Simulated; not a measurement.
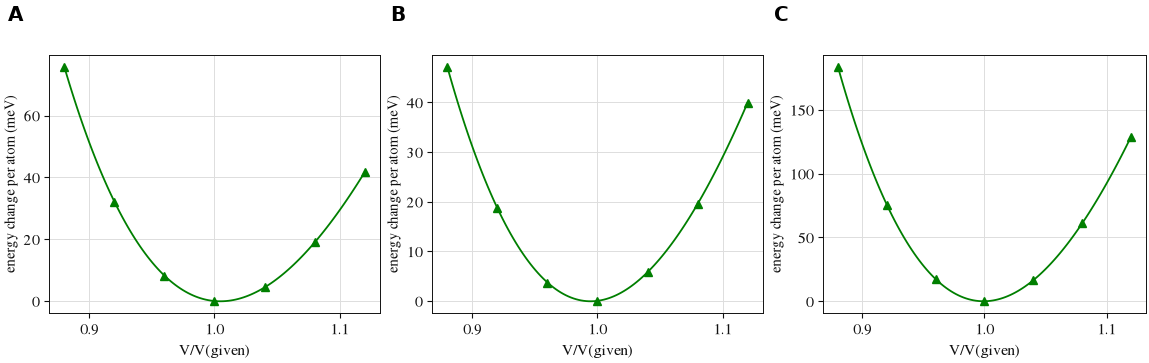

Each panel shows the energy change per atom against V/V(given) for one of these solids: Lu, Pm-3m (No. 221), 34.4 Å³/atom; Sn, P6_3/mmc (No. 194), 28.5 Å³/atom; Ta, P6/mmm (No. 191), 18.9 Å³/atom.

Calculation: plane-wave DFT, scalar-relativistic PAW made under PBE with cores redone for the functional, no dispersion; the given relaxed cell is scaled uniformly, energy at zero smearing counts from the unscaled cell, pressure at the given Fermi-Dirac smearing is positive in compression. Level: revPBE, no spin polarisation.

Question: Which panel belongs to which solid?

Answer: A is Sn (energy change per atom from 0.00 meV to 75.70 meV, V0 28.58 Å³/atom, B0 43.3 GPa); B is Lu (energy change per atom from 0.00 meV to 47.12 meV, V0 34.17 Å³/atom, B0 28 GPa); C is Ta (energy change per atom from 0 meV to 184 meV, V0 18.88 Å³/atom, B0 179 GPa).

Time and hardware: 21 timed runs behind this (revPBE equation of state) needed 1 to 4.1 s of wall time each (median 2.4 s), on 2 threads (processor not recorded). The program was a development build.
